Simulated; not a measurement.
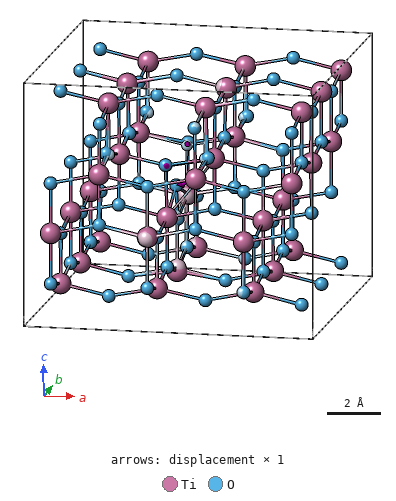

This is a relaxation of a defect cell of composition Ti36O73. The starting structure is drawn faded, the final one solid; purple arrows show the displacements, at their true length.

A ball-and-stick model of the cell of the calculation (origin shifted), seen slightly off an axis.

The calculation used DFT, PBEsol, PAW, plane waves. Set-up: plane-wave cutoff 420 eV; k-point mesh 1 × 1 × 1; mesh shifted by (0.25, 0.25, 0.25); no spin polarisation; atoms relaxed in a fixed cell; force threshold 0.03 eV/Å; at most 80 steps.

Atoms of which element are displaced furthest, and by how much?

Oxygen: up to 0.98 Å, against 0.16 Å for titanium.

What happened in the run?

The atom that moves furthest is an O atom (0.98 Å along [−3 1 −1]). Largest moves by element: O 0.98 Å, Ti 0.16 Å. The cell stays as it was. Among the contacts that change: O–Ti 2.117 → 2.973 Å, O–O 1.850 → 1.408 Å, O–Ti 2.725 → 2.343 Å, Ti–Ti 3.073 → 3.272 Å. Near contacts open, among them: O–Ti (2.12 → 2.97 Å). Among the angles between lasting bonds that change: O–Ti–O 155.4° → 147.3°, O–Ti–O 155.9° → 163.7°, O–Ti–O 78.1° → 70.6°. Over 15 geometry steps the energy falls by 4.830 eV per cell of the calculation. Largest force component: 3.1 eV/Å at the start, 0.02 eV/Å at the end. The run took 16 s on 1 × NVIDIA GB200 with 8 threads of Arm Neoverse-V2, peak memory 2 GiB.
